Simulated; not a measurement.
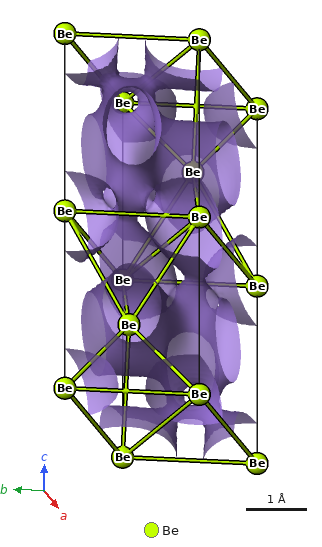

Be. Isosurface of the ELF at 0.55 (purple), seen at an oblique angle. Core shells and regions of very low density are left out. Sticks mark near contacts.

Space group P6₃/mmc; a generated structure, not necessarily the stable one.

Computed with DFT r2SCAN, scalar-relativistic, plane waves, PAW.

In a PAW calculation such maps are meaningful between the atoms, not at the nuclei.

### Identify the bonds, lone pairs and shells in this picture.

The ELF exceeds this value in one network that runs through the whole crystal, counted in one cell of 4 atoms. Regions shared between cells count once. There are no localised bonds or lone pairs at this value.

Values along the shortest contacts:
Be–Be (2.22 Å): the ELF peaks at about 0.65 between the atoms.

### Metal or insulator at this level of theory?

It has no gap at the Fermi level in this calculation.

Timing: the r2SCAN cell relaxation behind this (4 atoms in its input) took 20 s of wall time on one thread of AMD EPYC 7R13 (Zen 3), with a peak memory of 0.55 GiB. The host was shared with other jobs. The program was a development build.
